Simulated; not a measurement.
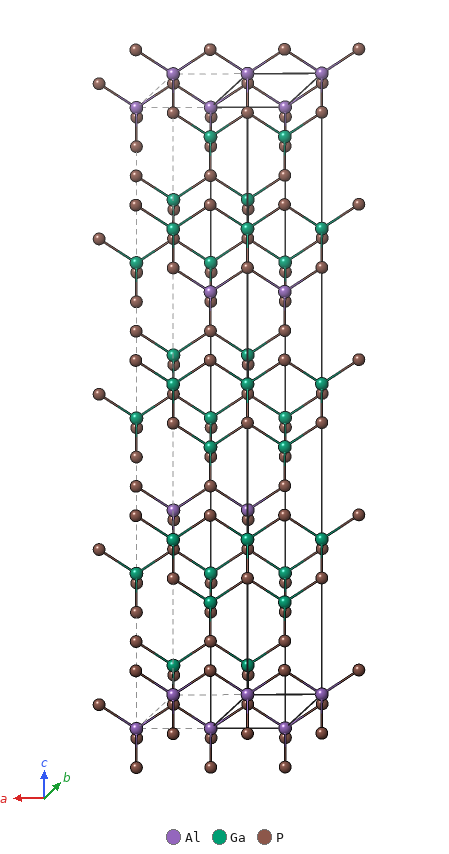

The figure gives a ball-and-stick picture of the atoms, viewed from a general direction. The solid frame is a single conventional unit cell within a 2×1×1 block. Some neighbours outside the box are added.

AlGa₃P₄, space group R3m (No. 160), a = 3.86 Å, b = 3.86 Å, c = 37.81 Å, α = 90.00°, β = 90.00°, γ = 120.00°.

Level of theory: difference of finished runs, DFT, PBE0, plane waves, PAW. Settings were a basis cut at 420 eV.

### Predict the gap.

A semiconductor at this level, with a gap of 2.91 eV.

It goes back to a structure type filled with these elements by a generator (whether the compound takes this form wasn't checked). Earlier steps of the study, as a rule a relaxation of our own, may have changed the cell and positions, so they can lie some per cent off the listed ones. It went into a calculation with the program.
